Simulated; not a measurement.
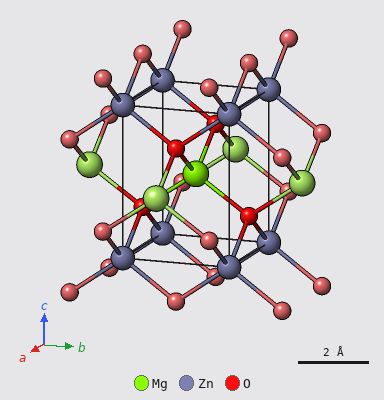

We look at a ball-and-stick model of the crystal slightly off an axis. One conventional unit cell is framed, with atoms on its boundary repeated. The bonded neighbours beyond the faces are included, in fainter colours. Cell: a = 3.28 Å, b = 3.28 Å, c = 4.55 Å, α = 90.00°, β = 90.00°, γ = 90.00°.

The structure comes from a structure type filled with these elements by a generator (whether the compound takes this form wasn't checked). Earlier steps of the study may have refined or changed the cell and positions. The program was used for an electronic-structure calculation on it.

Question: Caption:

Answer: The stoichiometry is MgZnO2. The atoms follow space group P-4m2 (No. 115); the Bravais lattice is primitive tetragonal. The cell has 4 atoms, namely 1 Mg, 1 Zn, 2 O. Mg is coordinated by four O in a tetrahedral arrangement at about 2.0 Å. Each Zn has four O in a tetrahedral arrangement at about 2.0 Å. Around each O lie two Mg and two Zn in a tetrahedral arrangement (about 2.0 Å to Mg, 2.0 Å to Zn). The bonds build a three-dimensional framework.

The calculation used DFT LDA, scalar-relativistic, plane waves, PAW, with an energy cutoff of 420 eV, k-points on an 8×8×6 grid, Gaussian smearing of 0.02 eV, no spin polarisation.

Question: Metal or not?

Answer: A semiconductor at this level, with a gap of 1.83 eV, direct.

Question: What charge does Bader's analysis assign to each element?

Answer: Mg +1.68 e; Zn +1.13 e; O -1.41 e.

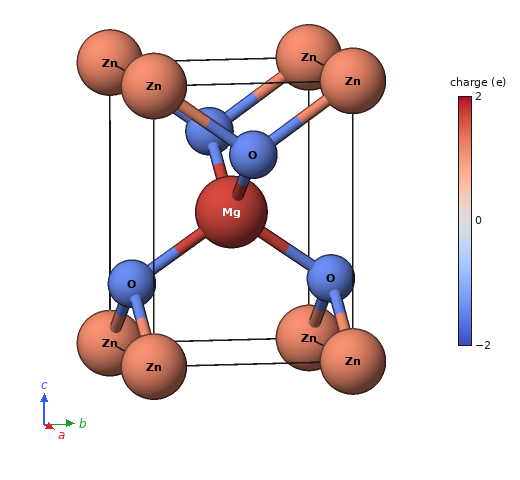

The atoms coloured by those charges. The run's cell of 4 atoms is drawn.

Question: Is this the optimised geometry for these settings?

Answer: No. The largest force is 0.23 eV/Å, on O. The pressure is -9.1 GPa, so the cell would contract.

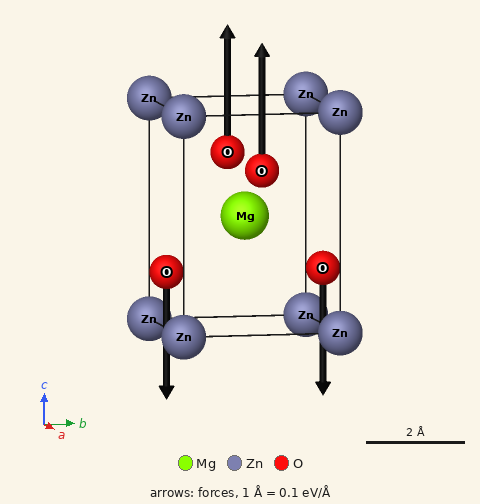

The forces as arrows. The run's cell of 4 atoms is drawn.

Timing: the LDA single point behind this (4 atoms in its input) took 83 s of wall time on one thread of Intel Xeon at 2.7 GHz, with a peak memory of 0.4 GiB. The command was `dft run input.yaml --threads 1 --pin off --max-ram 2560MiB --backend cpu --events-out ev --progress --plain --runs-dir out`. The host was shared, so the time is rough. The program was a development build.
